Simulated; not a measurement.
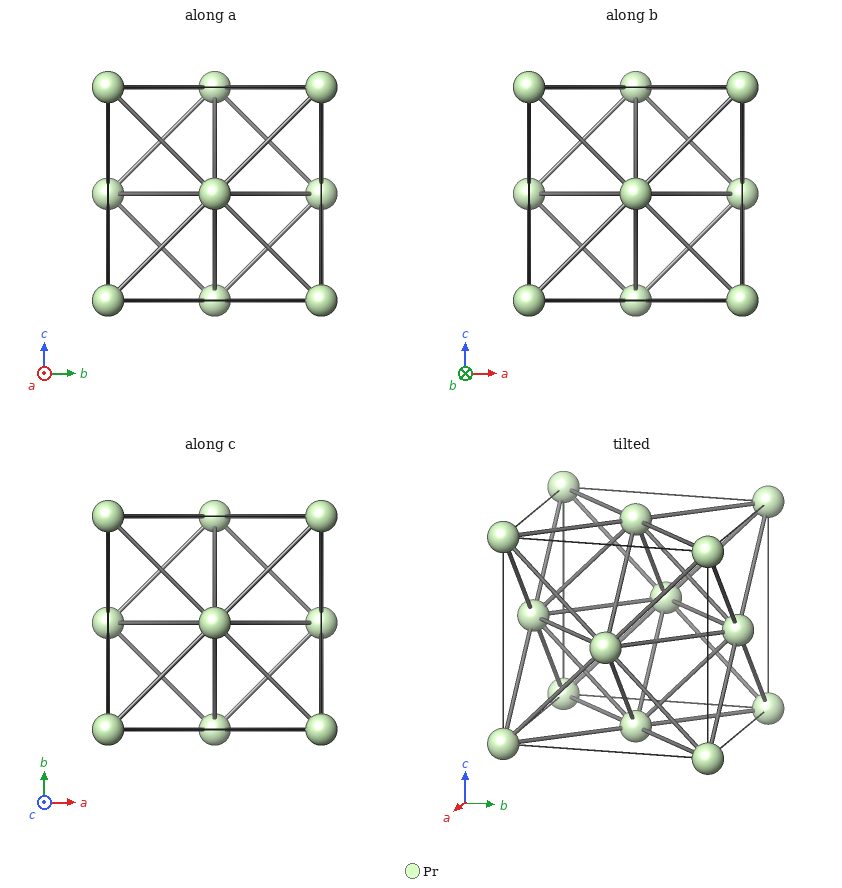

The crystal in a ball-and-stick representation, seen along the a axis, along the b axis, along the c axis and slightly off an axis. The edges of the conventional unit cell are marked.

Lattice parameters: a = 5.428 Å, b = 5.428 Å, c = 5.428 Å, α = 90.00°, β = 90.00°, γ = 90.00°. Put a along x and b in the xy plane.

Express the structure as a POSCAR file.

```
Pr
1.0
     5.428    0.000    0.000
     0.000    5.428    0.000
     0.000    0.000    5.428
Pr
4
Direct
  0.0000 0.0000 0.0000
  0.0000 0.5000 0.5000
  0.5000 0.0000 0.5000
  0.5000 0.5000 0.0000
```

Its origin is a structure type filled with this element by a generator (whether the element takes this form wasn't checked). The cell was then set to another volume. It was set up as input for a calculation with the program.

Timing: the r2SCAN single point behind this was stopped at its time limit after 2.9 min of wall time on 2 threads (processor not recorded). The program was a development build.
